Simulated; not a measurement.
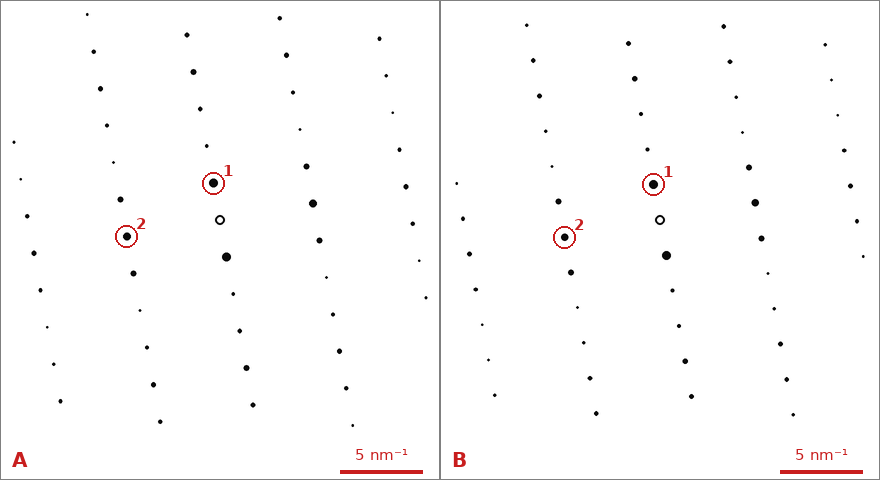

Kinematic electron diffraction patterns (200 kV, B = 0.5 Å², same scale) along [1-10] of the run's own cell, for the start and the end of one relaxation of MnF2 with the program, DFT PBE+U, scalar-relativistic, plane waves, PAW. k mesh 8×8×6. The start is a generated model structure, and the relaxation ends in the nearest stationary point of its symmetry, not necessarily the ground state. Spot 1 is 0 0 -1 and spot 2 is 1 1 0 in both.

Start structure:

```
CELL_PARAMETERS angstrom
3.44798 0.00000 0.00000
-1.72399 2.98603 0.00000
0.00000 0.00000 4.33555
ATOMIC_POSITIONS crystal
Mn 0.00000 0.00000 0.00000
F 0.33333 0.66667 0.22847
F 0.66667 0.33333 0.77153
```

Q: Which pattern belongs to the start structure, and which to the relaxed one?

A: A is the start: its cell gives d(1) = 4.336 Å, d(2) = 1.724 Å and an angle of 90.0°. B is the relaxed structure, with d(1) = 4.544 Å (+4.8 %), d(2) = 1.684 Å (-2.3 %) and 90.0°.

Q: What did the relaxation do to the structure and the energy?

A: The volume changed by +0.0 % to 14.88 Å³ an atom; with the mean shift removed, the atoms moved by up to 0.08 Å relative to the cell; the space group stayed P-3m1 (No. 164); the free energy fell by 21 meV an atom. Relaxed cell: a = 3.368 Å, b = 3.368 Å, c = 4.544 Å, α = 90.00°, β = 90.00°, γ = 120.00°.

Time and hardware: the PBE+U fixed-volume relaxation behind this (3 atoms in its input) needed 24 s on 2 threads of Arm Neoverse V1, with a peak memory of 0.4 GiB. The command was `dft run input.yaml --threads 2 --pin off --max-ram 2662MiB --backend cpu --events-out ev --progress --plain --runs-dir out`. The host was shared with other jobs. The program was a development build.
